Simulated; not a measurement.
## P: geometry relaxation

System: P (P6/mmm, 1 atom in the cell).
Method: DFT, PBE, plane waves, PAW, no spin polarisation.

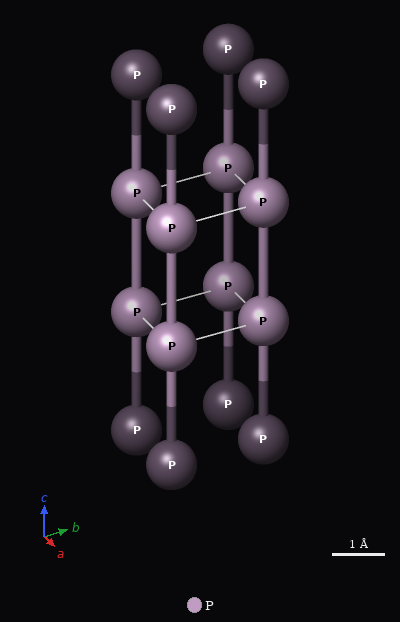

Figure 1. The starting structure (ball-and-stick view of the cell of the calculation, seen slightly off an axis; neighbours outside the cell are drawn fainter).

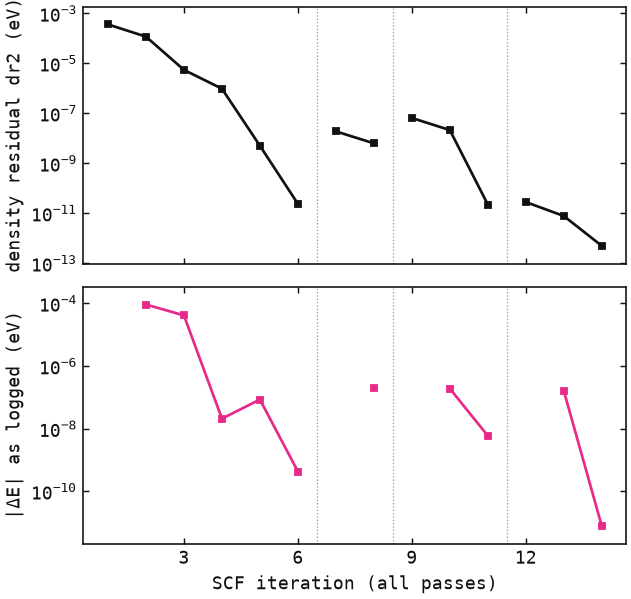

Figure 2. Convergence of the self-consistent field: density residual dr2 and size of the energy change against the SCF iteration. The dotted lines part the SCF passes of the relaxation: geometry steps, rejected trials and re-solves on a re-selected basis. The passes take 6, 2, 3 and 3 iterations.

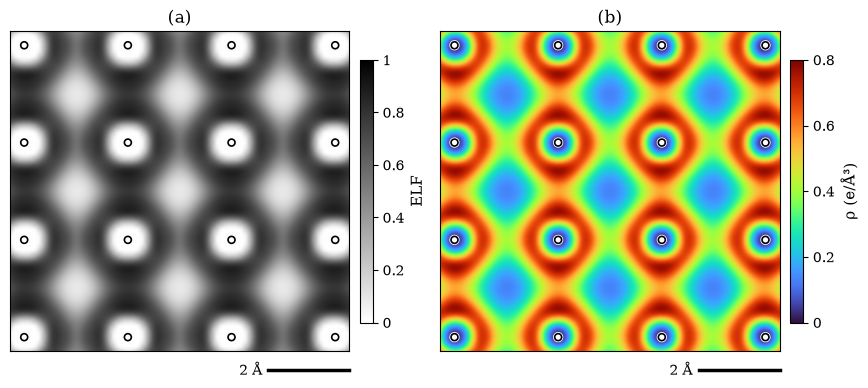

Figure 3. (a) electron localisation function; (b) valence charge density (pseudo) on the (100) plane of the conventional cell. Circles mark the nuclei in the plane (P). Atoms in the plane: P. P–P (2.40 Å): ρ at the midpoint is about 0.56 e/Å³; the ELF peaks at about 0.90 between the atoms (localised, shared-pair bonding). Away from the nuclei the density in this plane falls to 0.13 e/Å³ at its lowest. The fields are those of the smooth PAW valence density.

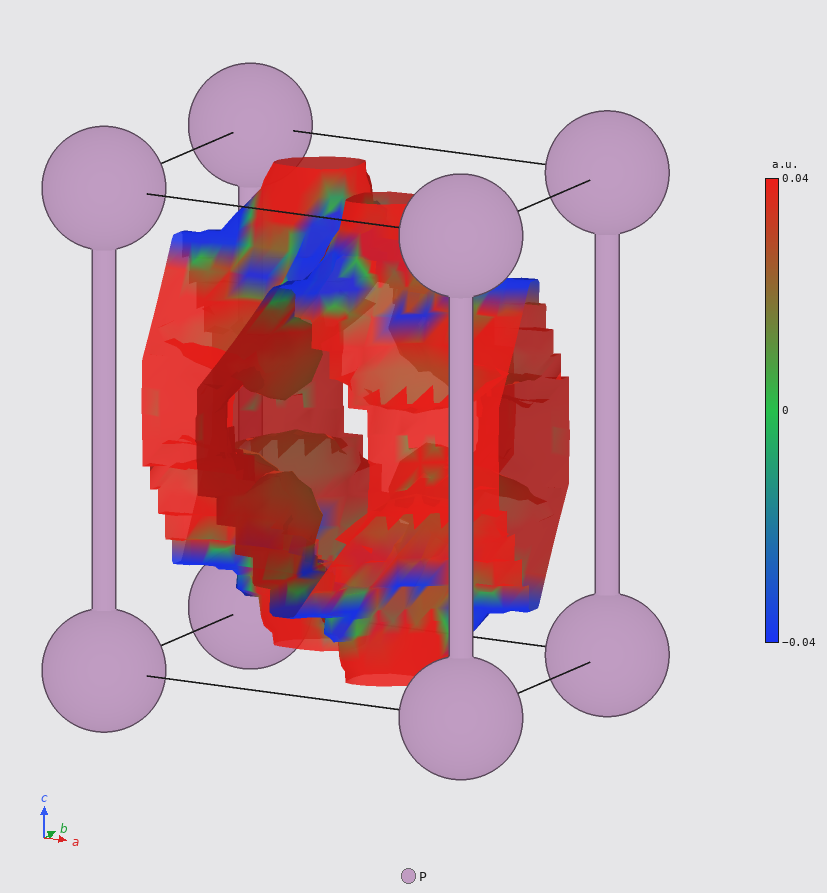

Figure 4. Non-covalent interaction (NCI) plot: the surface where the reduced density gradient is 0.5, for densities under 0.05 a.u., coloured by sign(λ₂)ρ; seen slightly off an axis. The outline is the cell set on symmetry axes. Extended surface: van der Waals contact with attractive (blue) spots.

These pictures come from the run below.

The input
```yaml
crystal:
  lattice:
    - [2.5546445521, 0.0, 0.0]
    - [-1.277322276, 2.2123870798, 0.0]
    - [0.0, 0.0, 2.3990688112]
  atoms:
    - { symbol: P, position: [0.0, 0.0, 0.0] }
kpoints:
  mp_grid: { grid: [18, 18, 17] }
scf:
  occupations: { method: fermi_dirac, width: 0.05 }
  mixing: { preconditioner: kerker_dos }
hamiltonian:
  xc: pbe
  pseudopotentials: { kind: paw }
output:
  forces: true
  stress: true
  write_density: true
  write_potential: true
  elf: true
  volumetric_format: npy
relax:
  f_tol: 0.005
  max_steps: 30
  cell: { stress_tol: 0.04, fix: [volume] }
basis:
  ecutwfc: "44.1 Ry"
```

Run as:
```bash
dft run input.yaml --threads 1 --pin off --max-ram 2048MiB --backend cpu --events-out ev --progress --plain --runs-dir out
```

Log
```
Engine: dft, aarch64-unknown-linux-gnu
Pseudopotentials: kind: paw
Pseudopotential: P, paw, valence charge 5, recommended cutoff 420 eV (normal), P.paw
Functional definition: PBE
  parameter kappa = 0.804
  parameter beta = 0.06672455060314922
  exchange = pbe_x(kappa = kappa, mu = beta*pi^2/3)
  correlation = pbe_c(beta = beta)
Crystal: 1 atoms, lattice volume = 13.559 Å³
Basis set: ecut = 600.0110667240353 eV, 429 PW (Γ), exchange–correlation on 48×48×40 points (8 copies of the dense FFT grid, shifted against one another)
Bands: 7, of which v1, the nominal top of the filled ones, is band 3 counted from 1 (2 counted from 0)
Symmetry: 24 space group operations
Space group: P6/mmm (ITA 191), of the structure as read, at distance tolerance 2.4e-5 Å
k-points: 333 of 5508
Non-local potential: P, projectors of the file, l = 0: 2, l = 1: 2, l = 2: 2
PAW form: soft (Blöchl's): semilocal exchange-correlation on the pseudo side does not see the compensation charge
PAW one-centre angular grid: P, 110 points (default); XC on 64 Gauss nodes
Initial density: superposition of atomic densities (neutral atoms: chi_scale 0, normalization atom), corrected by the library's trained network
Initial wavefunctions: pseudopotential atomic-orbital guess
Functional: x = pbe(κ = 0.804, μ = 0.2195149727645171), c = pbe(β = 0.06672455060314922)
SCF iter   1: F=—  HF=-755.205847 eV  |F-HF|=—  |Δ(HF+E_count)|=         —  Δρ=2.26e-3  dr2=3.58e-4  ethr=1.77e-3  ⟨swp⟩=6.3  Hψ=22218  notcnv=0
SCF iter   2: F=—  HF=-755.205939 eV  |F-HF|=—  |Δ(HF+E_count)|=   9.20e-5  Δρ=1.31e-3  dr2=1.16e-4  ethr=7.16e-6  ⟨swp⟩=1.9  Hψ=5583  notcnv=0  defer=6
SCF iter   3: F=—  HF=-755.205980 eV  |F-HF|=—  |Δ(HF+E_count)|=   4.13e-5  Δρ=2.11e-4  dr2=5.42e-6  ethr=2.32e-6  ⟨swp⟩=1.0  Hψ=2197  notcnv=0  defer=6
SCF iter   4: F=—  HF=-755.205980 eV  |F-HF|=—  |Δ(HF+E_count)|=   2.07e-8  Δρ=8.15e-5  dr2=9.58e-7  ethr=1.08e-7  ⟨swp⟩=1.1  Hψ=2276  notcnv=0  defer=6
iter 5 did not close the SCF: its close was put off for the readings that it lacked (scf_convergence_deferred on its scf_iter line)
SCF iter   5: F=-755.205980 eV  HF=-755.205980 eV  |F-HF|=1.27e-10  |Δ(HF+E_count)|=   8.48e-8  Δρ=6.68e-6  dr2=4.99e-9  ethr=1.92e-8  ⟨swp⟩=2.0  Hψ=3012  notcnv=0  defer=6
SCF iter   6: F=-755.205980 eV  HF=-755.205980 eV  |F-HF|=1.10e-11  |Δ(HF+E_count)|=  4.24e-10  Δρ=6.90e-7  dr2=2.36e-11  ethr=9.97e-11  ⟨swp⟩=4.8  Hψ=9167  notcnv=0
SCF 1 converged in 6 iterations: F = -755.205980 eV  dr2 = 2.36e-11
  greatest PAW one-centre occupation: 0.820 electrons in one spin orbital (limit 2), on the P atom at site 0 (counted from 0), in its partial waves of l = 0
relax step   1: F+E_penalty+E_count = -755.20598006 eV  Δ(F+E_penalty+E_count) = +0.000e0 eV  max|allowed force component| = 0.000e0 eV/Å  Δτ_max = 0.0000 Å  P = +9.715 GPa  Ω = 13.559 Å³  fix = [volume]  reactions: volume +9.715 GPa  (6 SCF iters, dr2 threshold 1.00e-7 eV, accepted)
Initial density: handed on by an earlier stage of this run
Initial wavefunctions: those handed on with the density
iter 1 solved again at ethr=2.37e-10 eV; its pass at ethr=3.10e-3 eV (dr2=1.18e-8 eV) is discarded
SCF iter   1: F=—  HF=-755.205982 eV  |F-HF|=—  |Δ(HF+E_count)|=         —  Δρ=1.32e-5  dr2=1.88e-8  ethr=2.37e-10  ⟨swp⟩=2.5  Hψ=22462  notcnv=0
SCF iter   2: F=-755.205982 eV  HF=-755.205982 eV  |F-HF|=2.64e-9  |Δ(HF+E_count)|=   2.00e-7  Δρ=7.57e-6  dr2=6.24e-9  ethr=2.37e-10  ⟨swp⟩=6.2  Hψ=7496  notcnv=0
SCF 2 converged in 2 iterations: F = -755.205982 eV  dr2 = 6.24e-9
relax step   2: F+E_penalty+E_count = -755.20598189 eV  Δ(F+E_penalty+E_count) = -1.824e-6 eV  max|allowed force component| = 0.000e0 eV/Å  Δτ_max = 0.0000 Å  P = +9.715 GPa  Ω = 13.559 Å³  energy of the carried Pulay correction = +2.847e-9 eV  fix = [volume]  reactions: volume +9.715 GPa  (2 SCF iters, dr2 threshold 3.04e-8 eV, accepted)
iter 1 solved again at ethr=9.55e-10 eV; its pass at ethr=3.10e-3 eV (dr2=4.77e-8 eV) is discarded
SCF iter   1: F=—  HF=-755.205983 eV  |F-HF|=—  |Δ(HF+E_count)|=         —  Δρ=2.44e-5  dr2=6.45e-8  ethr=9.55e-10  ⟨swp⟩=2.5  Hψ=22353  notcnv=0
SCF iter   2: F=—  HF=-755.205983 eV  |F-HF|=—  |Δ(HF+E_count)|=   1.90e-7  Δρ=1.40e-5  dr2=2.12e-8  ethr=9.55e-10  ⟨swp⟩=1.0  Hψ=2331  notcnv=0
SCF iter   3: F=-755.205983 eV  HF=-755.205983 eV  |F-HF|=1.96e-11  |Δ(HF+E_count)|=   5.87e-9  Δρ=6.78e-7  dr2=2.22e-11  ethr=1.88e-10  ⟨swp⟩=6.7  Hψ=7782  notcnv=0
SCF 3 converged in 3 iterations: F = -755.205983 eV  dr2 = 2.22e-11
relax step   3: F+E_penalty+E_count = -755.20598270 eV  Δ(F+E_penalty+E_count) = -8.095e-7 eV  max|allowed force component| = 0.000e0 eV/Å  Δτ_max = 0.0000 Å  P = +9.715 GPa  Ω = 13.559 Å³  energy of the carried Pulay correction = +6.415e-9 eV  fix = [volume]  reactions: volume +9.715 GPa  (3 SCF iters, dr2 threshold 9.39e-9 eV, accepted)
Initial wavefunctions: pseudopotential atomic-orbital guess (no wavefunctions were taken with the density)
iter 1 solved again at ethr=2.02e-7 eV; its pass at ethr=3.10e-3 eV (dr2=1.01e-5 eV) is discarded
SCF iter   1: F=—  HF=-755.205983 eV  |F-HF|=—  |Δ(HF+E_count)|=         —  Δρ=7.43e-7  dr2=2.79e-11  ethr=2.02e-7  ⟨swp⟩=3.2  Hψ=29225  notcnv=0
eigensolver tolerance schedule: the retry pair's looser diagonalisation over-reported the residual by 362300.94 of it (diagonalisation noise at an unbounded share of the residual, at the tolerance the schedule requests for it); recorded, not acted on — ethr = c·dr2/N_el stays at c = 1.0e-1
SCF iter   2: F=—  HF=-755.205983 eV  |F-HF|=—  |Δ(HF+E_count)|=   1.62e-7  Δρ=4.11e-7  dr2=7.71e-12  ethr=1.00e-12  ⟨swp⟩=3.2  Hψ=3897  notcnv=0
SCF iter   3: F=-755.205983 eV  HF=-755.205983 eV  |F-HF|=1.14e-13  |Δ(HF+E_count)|=  7.73e-12  Δρ=8.81e-8  dr2=4.93e-13  ethr=1.00e-12  ⟨swp⟩=6.4  Hψ=10899  notcnv=0
SCF 4 converged in 3 iterations: F = -755.205983 eV  dr2 = 4.93e-13
relax step   4: F+E_penalty+E_count = -755.20598269 eV  Δ(F+E_penalty+E_count) = +5.913e-9 eV  max|allowed force component| = 0.000e0 eV/Å  Δτ_max = 0.0000 Å  P = +9.715 GPa  Ω = 13.559 Å³  fix = [volume]  reactions: volume +9.715 GPa  stress off target by 6.59e-4 GPa on what of the cell is left free  SCF on the basis re-selected at this cell (its energy is not comparable with the rows above)  (3 SCF iters)
basis re-selected at this cell: Δ(F+E_penalty+E_count) = +5.913e-9 eV, ΔP = -0.000 GPa vs the last step (what re-selecting the basis moved, of the pressure what is left beyond the Pulay correction that the steps carried, after the strain that the cell walked since its last selection, with what the two solves' SCF thresholds leave and, on support functions, any second-order correction that the steps lacked; it is no measure of the basis error at this ecutwfc). This SCF's stress stands 6.59e-4 GPa from its target on what of the cell is left free (relax.cell.stress_tol is 4.00e-2 GPa) and its largest allowed force component is 0.00e0 eV/Å (relax.f_tol is 5.00e-3 eV/Å): within both
SCF converged after 3 iterations
Free energy (F): -755.205983 eV
Harris-Foulkes:  -755.205983 eV  (|F-HF|=1.14e-13)
Internal energy: -755.202924 eV  (E = F + TS)
E sigma→0 (E₀):  -755.204454 eV
Entropy (-TS):   -0.003058 eV (-3.058 meV/atom)
Fermi energy:    12.345940 eV
--- Per-component energies (eV) ---
  E_band       = 26.661913
  E_kinetic    = 72.304561
  E_local      = -17.305791  (includes V_loc(G=0)·N_el)
  E_nonlocal   = 33.519307
  E_hartree    = 3.868271
  E_xc         = -62.428440
  E_vxc        = -62.137518  (∫ρ·V_xc dr)
  E_paw        = -569.233793  (= ΣΔE_a)
  E_vpaw       = -7.455187  (= ΣTr[D̂ρ^β])
  E_aug_tail   = 0.000000  (compensation charges beyond the density's cutoff)
  E_ewald      = -215.927040
  E_smearing   = -0.003058  (= −TS)
  E_closure    = -0.000000  (closes the sum)
  Σ components = -755.205983   (vs F -755.205983, Δ=0.00e0)
--- Forces (eV/Å), atoms counted from 1 ---
  atom   1  P     -0.00000000     0.00000000     0.00000000
  max |Σ_I F_I| component: 3.29e-32 eV/Å
--- Stress (GPa, compression-positive) ---
        9.714896      -0.000000      -0.000000
       -0.000000       9.714896       0.000000
       -0.000000       0.000000       9.715884
  P = ⅓ Tr σ = 9.7152 GPa (97.152 kbar)
--- Band table (eV; the first three rows and the last of 333) ---
  k-point 0: bands = ["-4.9503", "17.5116", "18.9484", "19.0787", "19.0787", "23.8537", "23.8537"]
  k-point 1: bands = ["-4.8679", "15.8266", "19.1407", "19.1407", "20.5940", "23.9172", "23.9172"]
  k-point 2: bands = ["-4.6213", "13.6199", "19.3252", "19.3252", "22.6505", "24.1048", "24.1048"]
  k-point 332: bands = ["7.7280", "9.0717", "9.1691", "9.1691", "15.7866", "15.7866", "32.7199"]
--- Relaxed structure (3 steps of the walk, 3 accepted, 1 SCFs on fresh bases) ---
  F+E_penalty+E_count = -755.20598269 eV   max|allowed force component| = 0.000e0 eV/Å   (the final SCF, on the basis selected at the relaxed cell)
  cell:  # Å, volume = 13.5592 Å³
    - [2.5551271337803807, -2.887292583901101e-11, 0.0]
    - [-1.2775635668651855, 2.2128050077671664, 0.0]
    - [0.0, 0.0, 2.3981626822999313]
  atoms:
    - { symbol: P, position: [0.0, 0.0, 0.0] }
```

File v_z.tsv
```
# z_ang	v_es[eV]	v_tot[eV]
# format = dft-planar-average/11
# xc	pbe
# density_cutoff_ev	2400.0442668961414
# datasets	P=:simpson_from_first_knot:soft
# lattice	2.555127134	-0.000000000	0.000000000
# lattice	-1.277563567	2.212805008	0.000000000
# lattice	0.000000000	0.000000000	2.398162682
# sites	1
# site	15	0.000000000	0.000000000	0.000000000
0.000000	-9.297557e0	-2.326822e1
0.119908	-8.688127e0	-2.252119e1
0.239816	-6.875897e0	-2.031865e1
0.359724	-3.967929e0	-1.686269e1
0.479633	-2.773401e-1	-1.259186e1
0.599541	3.636375e0	-8.089849e0
0.719449	7.106699e0	-3.981891e0
0.839357	9.655698e0	-7.886980e-1
0.959265	1.123840e1	1.319682e0
1.079173	1.210663e1	2.463198e0
1.199081	1.239672e1	2.812805e0
1.318989	1.210663e1	2.463198e0
1.438898	1.123840e1	1.319682e0
1.558806	9.655698e0	-7.886980e-1
1.678714	7.106699e0	-3.981891e0
1.798622	3.636375e0	-8.089849e0
1.918530	-2.773401e-1	-1.259186e1
2.038438	-3.967929e0	-1.686269e1
2.158346	-6.875897e0	-2.031865e1
2.278255	-8.688127e0	-2.252119e1
```

Trajectory as extended XYZ (Å, eV, eV/Å), 4 frames, from step=1 to step=4
```
1
Lattice="2.5546 0.0000 0.0000 -1.2773 2.2124 0.0000 0.0000 0.0000 2.3991" Properties=species:S:1:pos:R:3:forces:R:3 step=1 energy=-755.20598 pressure_GPa=9.72
P     0.0000    0.0000    0.0000    0.0000   0.0000   0.0000
1
Lattice="2.5549 0.0000 0.0000 -1.2774 2.2126 0.0000 0.0000 0.0000 2.3987" Properties=species:S:1:pos:R:3:forces:R:3 step=2 energy=-755.20598 pressure_GPa=9.72
P     0.0000    0.0000    0.0000    0.0000   0.0000   0.0000
1
Lattice="2.5551 0.0000 0.0000 -1.2776 2.2128 0.0000 0.0000 0.0000 2.3982" Properties=species:S:1:pos:R:3:forces:R:3 step=3 energy=-755.20598 pressure_GPa=9.72
P     0.0000    0.0000    0.0000    0.0000   0.0000   0.0000
1
Lattice="2.5551 0.0000 0.0000 -1.2776 2.2128 0.0000 0.0000 0.0000 2.3982" Properties=species:S:1:pos:R:3:forces:R:3 step=4 energy=-755.20598 pressure_GPa=9.72
P     0.0000    0.0000    0.0000    0.0000   0.0000   0.0000
```

Summary

| quantity | value |
| --- | --- |
| outcome | converged |
| space group (tolerance 0.01 Å) | P6/mmm (191) |
| electrons treated | 5 |
| free energy | −755.2060 eV |
| Fermi energy | 12.346 eV |
| pressure | 9.72 GPa |
| final volume | 13.56 Å³ |
| largest force (length of the vector) at the end | under 0.001 eV/Å |
| final cell | a = 2.555 Å, b = 2.555 Å, c = 2.398 Å, α = 90.00°, β = 90.00°, γ = 120.00° |
| hardware | 1 thread of Arm Neoverse V2, 112 GiB of memory available, shared host |
| wall time | 9.8 s |
| peak memory | 0.35 GiB |

Remarks

Settings noted for this run: basis.ecutwfc = "44.1 Ry", scf.mixing.preconditioner = "kerker_dos". The cell is under a pressure of 9.7 GPa at this level, so it is not at its volume of zero pressure.
